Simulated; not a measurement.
TiSe

Input

```
crystal:
  lattice:
    - [5.2136473736, 0.0, 0.0]
    - [-2.6068236868, 4.515151072, 0.0]
    - [0.0, 0.0, 9.1837071319]
  atoms:
    - { symbol: Ti, position: [0.5, 0.0, 0.5] }
    - { symbol: Ti, position: [0.0, 0.5, 0.5] }
    - { symbol: Ti, position: [0.5, 0.5, 0.5] }
    - { symbol: Se, position: [0.0, 0.0, 0.2291024281] }
    - { symbol: Se, position: [0.0, 0.0, 0.7708975719] }
    - { symbol: Se, position: [0.0, 0.0, 0.5] }
basis:
  ecutwfc: 420
kpoints:
  mp_grid: { grid: [12, 12, 4] }
hamiltonian:
  xc: pbe
scf:
  occupations: { method: gaussian, width: 0.1 }
output:
  forces: true
  stress: true
  eigenvalues: true
  write_density: true
  write_potential: true
  elf: true
  volumetric_format: npy
relax:
  adjacent_minimum: "off"
  f_tol: 0.01
  max_steps: 80
  cell: { stress_tol: 0.05 }
```

Command:

```sh
dft run input.yaml --threads 1 --pin off --max-ram 2560MiB --backend cpu --events-out ev --progress --plain --runs-dir out
```

Below, planes, directions and counts refer to the conventional cell (a = 5.21 Å, b = 5.21 Å, c = 7.96 Å, α = 90.00°, β = 90.00°, γ = 120.00°).

The fields are those of the run's last geometry, not of the input's.

Space group P6/mmm; a structure generated by program, which may or may not match a known phase; computed without spin polarisation.

Level of theory: DFT PBE, scalar-relativistic, plane waves, PAW.

### Predict the valence pseudo-density and electron localisation function between the atoms.

Se–Se (2.34 Å): the density is about 0.65 e/Å³ at the midpoint; the ELF peaks at about 0.70 between the atoms.
Ti–Se (2.60 Å): the density is about 0.34 e/Å³ at the midpoint, with its minimum of 0.31 e/Å³ about 1.1 Å from Ti; the ELF is about 0.40 at the midpoint.

### Does the calculation give a band gap?

It has no gap at the Fermi level in this calculation; for some compounds with open d or f shells that is a failure of the functional, or of the magnetic order tried, and not a property.

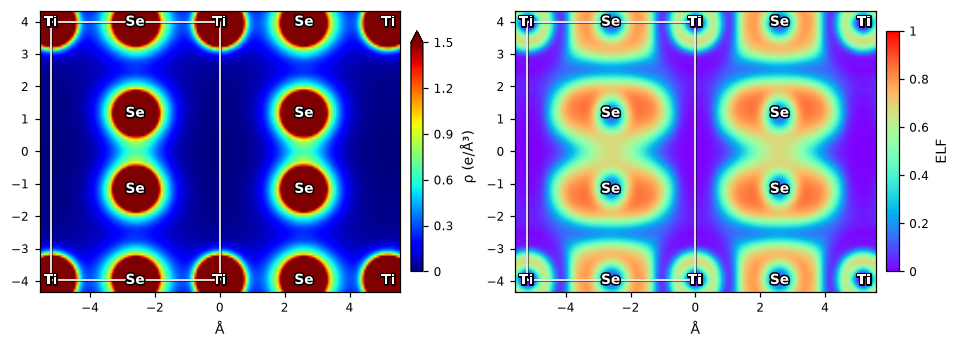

Computed valence pseudo-density and electron localisation function on the (100) plane of the conventional cell, in this order. 

In a PAW calculation such maps are meaningful between the atoms, not at the nuclei.
